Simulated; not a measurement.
# NaF: single-point calculation

NaF (Fm-3m, 2 atoms in the cell), computed with DFT, PBE, plane waves, PAW, no spin polarisation.

The structure was built on a prototype by a generator. The geometry comes from this level: r2SCAN.

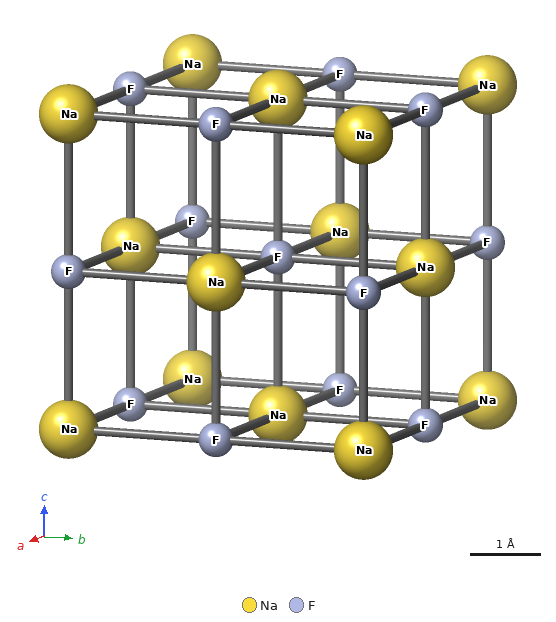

The structure (ball-and-stick view of the cell 4 times as large as that of the calculation, set on its symmetry axes, seen slightly off an axis). Near neighbours in the crystal (not all of them lie inside the picture): Na has 6 F at 2.30 Å; F has 6 Na at 2.30 Å.

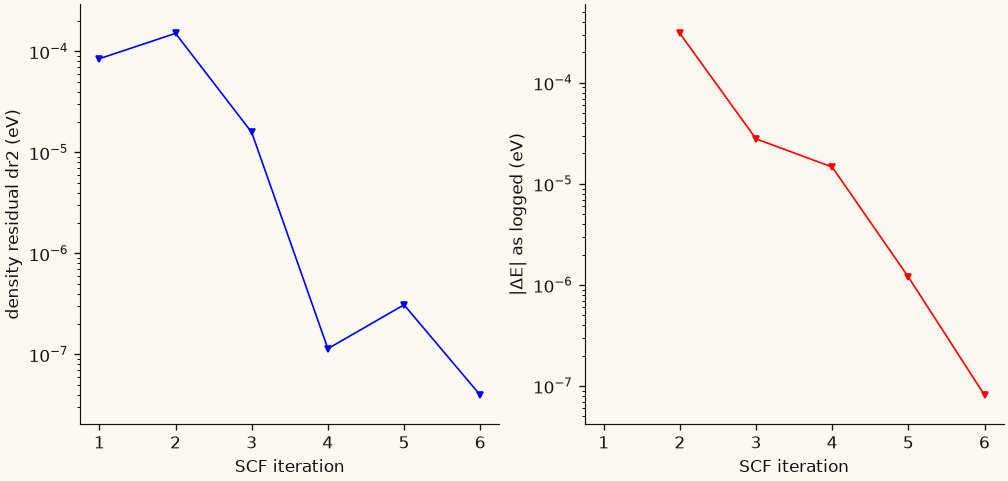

Convergence of the self-consistent field: density residual dr2 and size of the energy change against the SCF iteration. The residual comes down, with one marked jump up, by a factor of about 2.5, at step 5.

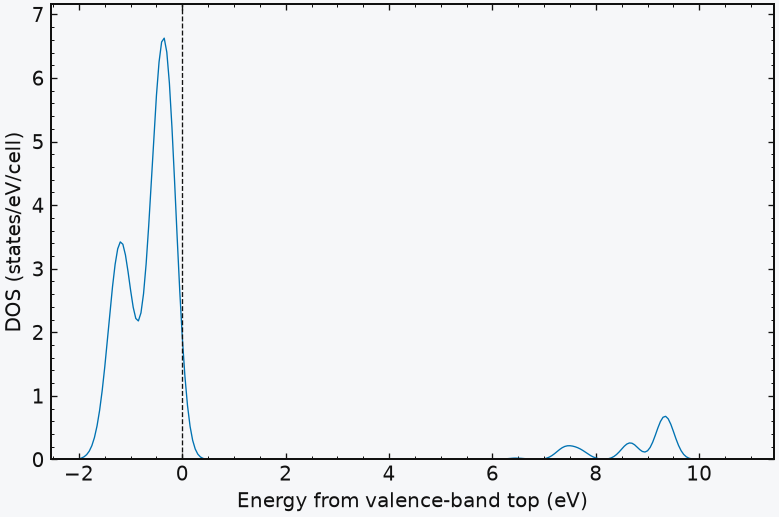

Density of states (the curve is built from the levels of the k mesh with Gaussians 0.4 eV wide, which also blur the band edges), with energies from the valence-band top. There is a gap of 6.46 eV on the k-point mesh. Small ripples come from the finite k-point mesh.

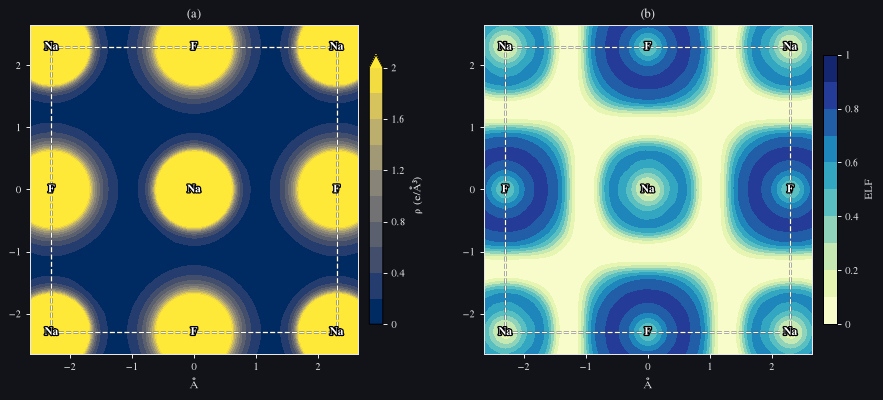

(a) valence electron density; (b) electron localisation function on the (001) plane of the conventional cell. The section cuts through Na and F sites. Na–F (2.30 Å): ρ at the midpoint is about 0.16 e/Å³; the ELF is about 0.05 at the midpoint (ionic bonding with no shared pair). Away from the nuclei the density in this plane falls to 0.04 e/Å³ at its lowest. The strong features right at Na lie inside the PAW spheres (semicore, d or f shells) and say nothing about bonding. The fields are those of the smooth PAW valence density.

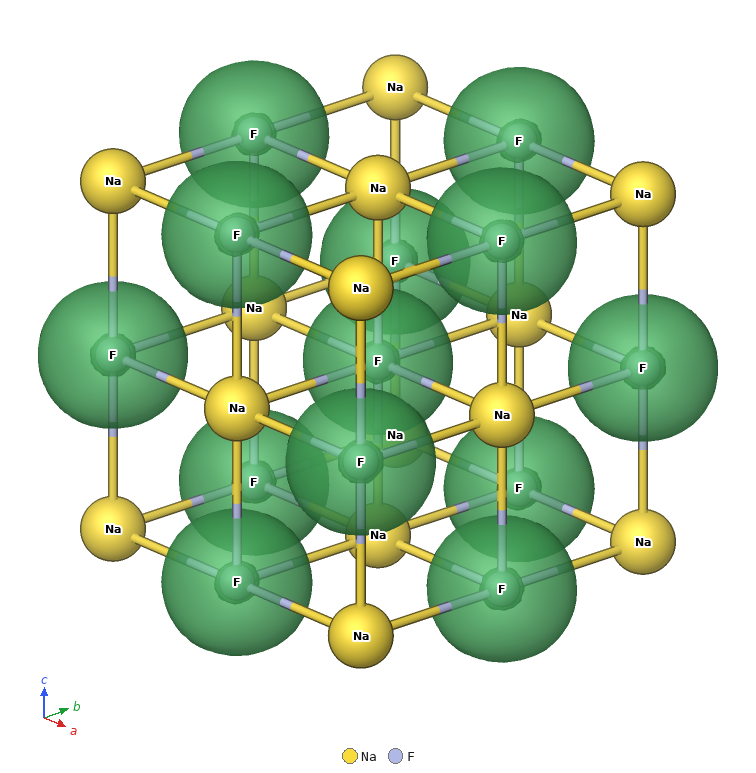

Isosurface of the electron localisation function at 0.65 (green), seen at an oblique angle. Core shells and regions of very low density are left out. Sticks mark near contacts. The outline is the cell set on symmetry axes.

The input and output of the run follow.

### The input
```yaml
crystal:
  lattice:
    - [0.0, 2.2971680799, 2.2971680799]
    - [2.2971680799, 0.0, 2.2971680799]
    - [2.2971680799, 2.2971680799, 0.0]
  atoms:
    - { symbol: Na, position: [0.0, 0.0, 0.0] }
    - { symbol: F, position: [0.5, 0.5, 0.5] }
kpoints:
  mp_grid: { grid: [6, 6, 6] }
hamiltonian:
  xc: pbe
scf:
  occupations: { method: fixed }
  n_extra_bands: 4
output:
  forces: true
  stress: true
  eigenvalues: true
  write_density: true
  write_potential: true
  elf: true
  volumetric_format: npy
```

Command:
```bash
dft run input.yaml --threads 4 --pin off --max-ram 3686MiB --backend cpu --events-out ev --progress --plain --runs-dir out
```

### Log
```
scf.n_extra_bands = 4 over 8 filled bands (N_el = 16.0): the run solves 12 bands
Engine: dft, x86_64-unknown-linux-gnu
Pseudopotentials: kind: paw
Pseudopotential: Na, paw, valence charge 9, recommended cutoff 420 eV (normal), Na.paw
Pseudopotential: F, paw, valence charge 7, recommended cutoff 420 eV (normal), F.paw
Functional definition: PBE
  parameter kappa = 0.804
  parameter beta = 0.06672455060314922
  exchange = pbe_x(kappa = kappa, mu = beta*pi^2/3)
  correlation = pbe_c(beta = beta)
Crystal: 2 atoms, lattice volume = 24.244 Å³
Basis set: ecut = 420 eV, 459 PW (Γ), exchange–correlation on 48×48×48 points (8 copies of the dense FFT grid, shifted against one another)
Bands: 12, of which v1, the nominal top of the filled ones, is band 8 counted from 1 (7 counted from 0)
Symmetry: 48 space group operations
Space group: Fm-3m (ITA 225), of the structure as read, at distance tolerance 2.9e-5 Å
k-points: 16 of 216
Non-local potential: Na, projectors of the file, l = 0: 3, l = 1: 2, l = 2: 1
Non-local potential: F, projectors of the file, l = 0: 2, l = 1: 2, l = 2: 1
PAW form: soft (Blöchl's): semilocal exchange-correlation on the pseudo side does not see the compensation charge
PAW one-centre angular grid: Na, 110 points (default); XC on 64 Gauss nodes
PAW one-centre angular grid: F, 110 points (default); XC on 64 Gauss nodes
Initial density: superposition of atomic densities (neutral atoms: chi_scale 0, normalization atom), corrected by the library's trained network
Initial wavefunctions: pseudopotential atomic-orbital guess
Functional: x = pbe(κ = 0.804, μ = 0.2195149727645171), c = pbe(β = 0.06672455060314922)
SCF iter   1: F=—  HF=-2297.413131 eV  |F-HF|=—  |Δ(HF+E_count)|=         —  Δρ=7.37e-4  dr2=8.47e-5  ethr=1.77e-3  ⟨swp⟩=4.6  Hψ=944  notcnv=0  defer=28
preconditioner: auto → none  [insulator: Δε(μ)=6.451 eV  Ē_g=26.630 eV  n_scr=8 (ndim 8)  ℏωp=28.2 eV  f_vac=0.108  ε∞_Penn≈2.1]
SCF iter   2: F=—  HF=-2297.412822 eV  |F-HF|=—  |Δ(HF+E_count)|=   3.09e-4  Δρ=1.05e-3  dr2=1.51e-4  ethr=5.30e-7  ⟨swp⟩=2.4  Hψ=491  notcnv=0  defer=30
SCF iter   3: F=—  HF=-2297.412794 eV  |F-HF|=—  |Δ(HF+E_count)|=   2.79e-5  Δρ=3.65e-4  dr2=1.58e-5  ethr=5.30e-7  ⟨swp⟩=2.0  Hψ=246  notcnv=0  defer=30
SCF iter   4: F=—  HF=-2297.412809 eV  |F-HF|=—  |Δ(HF+E_count)|=   1.47e-5  Δρ=3.87e-5  dr2=1.14e-7  ethr=9.87e-8  ⟨swp⟩=2.2  Hψ=251  notcnv=0  defer=30
SCF iter   5: F=—  HF=-2297.412810 eV  |F-HF|=—  |Δ(HF+E_count)|=   1.20e-6  Δρ=4.32e-5  dr2=3.10e-7  ethr=7.13e-10  ⟨swp⟩=2.0  Hψ=304  notcnv=0  defer=30
SCF iter   6: F=-2297.412810 eV  HF=-2297.412810 eV  |F-HF|=3.54e-8  |Δ(HF+E_count)|=   8.13e-8  Δρ=1.53e-5  dr2=3.96e-8  ethr=6.25e-10  ⟨swp⟩=8.6  Hψ=1297  notcnv=0
SCF 1 converged in 6 iterations: F = -2297.412810 eV  dr2 = 3.96e-8
  greatest PAW one-centre occupation: 0.999 electrons in one spin orbital (limit 2), on the Na atom at site 0 (counted from 0), in its partial waves of l = 0
SCF converged after 6 iterations
Free energy (F): -2297.412810 eV
Harris-Foulkes:  -2297.412810 eV  (|F-HF|=3.54e-8)
Internal energy: -2297.412810 eV  (E = F + TS)
E sigma→0 (E₀):  -2297.412810 eV
Fermi energy:    1.216881 eV
--- Per-component energies (eV) ---
  E_band       = -229.962673
  E_kinetic    = 329.569874
  E_local      = -1676.860225  (includes V_loc(G=0)·N_el)
  E_nonlocal   = 188.787118
  E_hartree    = 594.282234
  E_xc         = -120.294118
  E_vxc        = -154.316205  (∫ρ·V_xc dr)
  E_paw        = -463.679041  (= ΣΔE_a)
  E_vpaw       = -105.703770  (= ΣTr[D̂ρ^β])
  E_aug_tail   = 0.002128  (compensation charges beyond the density's cutoff)
  E_ewald      = -1149.220779
  E_smearing   = -0.000000  (= −TS)
  E_closure    = -0.000000  (closes the sum)
  Σ components = -2297.412810   (vs F -2297.412810, Δ=0.00e0)
--- Forces (eV/Å), atoms counted from 1 ---
  atom   1  Na    -0.00000000     0.00000000     0.00000000
  atom   2  F      0.00000000     0.00000000     0.00000000
  max |Σ_I F_I| component: 1.81e-29 eV/Å
--- Stress (GPa, compression-positive) ---
        3.613376       0.000000      -0.000000
       -0.000000       3.613376      -0.000000
        0.000000       0.000000       3.613376
  P = ⅓ Tr σ = 3.6134 GPa (36.134 kbar)
--- Band table (eV; the first three rows and the last of 16) ---
  k-point 0: bands = ["-45.7938", "-17.9881", "-17.6537", "-17.6537", "-17.6537", "1.2169", "1.2169", "1.2169", "7.6734", "20.3897", "20.3897", "20.3897"]
  k-point 1: bands = ["-45.7901", "-18.2549", "-17.6569", "-17.6569", "-17.3530", "0.7167", "1.1477", "1.1477", "8.6142", "17.9001", "20.8096", "20.8096"]
  k-point 2: bands = ["-45.7826", "-18.5168", "-17.6634", "-17.6634", "-17.0214", "-0.0812", "1.0150", "1.0150", "10.6194", "15.3976", "21.4801", "21.4801"]
  k-point 15: bands = ["-45.7743", "-18.1305", "-17.7825", "-17.7349", "-17.2823", "0.1027", "0.5477", "0.6671", "14.6026", "14.6245", "16.1011", "19.2569"]
```

### File rho_z.tsv
```
# z_ang	rho[e/angstrom^3]
# format = dft-planar-average/11
# lattice	0.000000000	2.297168080	2.297168080
# lattice	2.297168080	0.000000000	2.297168080
# lattice	2.297168080	2.297168080	0.000000000
# sites	2
# site	11	0.000000000	0.000000000	0.000000000
# site	9	2.297168080	2.297168080	2.297168080
0.000000	1.260646e0
0.135362	1.178099e0
0.270724	9.587156e-1
0.406086	6.771878e-1
0.541448	4.271776e-1
0.676810	2.782852e-1
0.812172	2.430756e-1
0.947533	2.963108e-1
1.082895	4.181360e-1
1.218257	5.939180e-1
1.353619	7.861200e-1
1.488981	9.359046e-1
1.624343	9.923164e-1
1.759705	9.359046e-1
1.895067	7.861200e-1
2.030429	5.939180e-1
2.165791	4.181360e-1
2.301153	2.963108e-1
2.436515	2.430756e-1
2.571877	2.782852e-1
2.707239	4.271776e-1
2.842600	6.771878e-1
2.977962	9.587156e-1
3.113324	1.178099e0
```

### File v_z.tsv
```
# z_ang	v_es[eV]	v_tot[eV]
# format = dft-planar-average/11
# xc	pbe
# density_cutoff_ev	1680
# datasets	Na=:simpson_from_first_knot:soft	F=:simpson_from_first_knot:soft
# lattice	0.000000000	2.297168080	2.297168080
# lattice	2.297168080	0.000000000	2.297168080
# lattice	2.297168080	2.297168080	0.000000000
# sites	2
# site	11	0.000000000	0.000000000	0.000000000
# site	9	2.297168080	2.297168080	2.297168080
0.000000	-2.208342e0	-1.055403e1
0.135362	-1.796430e0	-1.013249e1
0.270724	-6.585526e-1	-8.967692e0
0.406086	9.747295e-1	-7.298814e0
0.541448	2.732692e0	-5.505802e0
0.676810	4.301713e0	-3.925914e0
0.812172	5.042912e0	-3.273943e0
0.947533	4.708459e0	-3.871818e0
1.082895	3.900007e0	-5.075329e0
1.218257	3.033448e0	-6.341686e0
1.353619	2.294896e0	-7.408103e0
1.488981	1.834422e0	-8.100674e0
1.624343	1.693166e0	-8.330974e0
1.759705	1.834422e0	-8.100674e0
1.895067	2.294896e0	-7.408103e0
2.030429	3.033448e0	-6.341686e0
2.165791	3.900007e0	-5.075329e0
2.301153	4.708459e0	-3.871818e0
2.436515	5.042912e0	-3.273943e0
2.571877	4.301713e0	-3.925914e0
2.707239	2.732692e0	-5.505802e0
2.842600	9.747295e-1	-7.298814e0
2.977962	-6.585526e-1	-8.967692e0
3.113324	-1.796430e0	-1.013249e1
```

### Results in brief

- outcome: converged
- space group (tolerance 0.01 Å): Fm-3m (225)
- electrons treated: 16
- free energy: −2297.4128 eV
- Fermi energy: 1.217 eV
- gap on the k-point mesh: 6.46 eV
- pressure: 3.61 GPa
- largest force (length of the vector): under 0.001 eV/Å
- hardware: 4 threads of an x86-64 CPU, shared host
- wall time: 0.75 s (CPU time 1.6 s)
- peak memory: 0.29 GiB
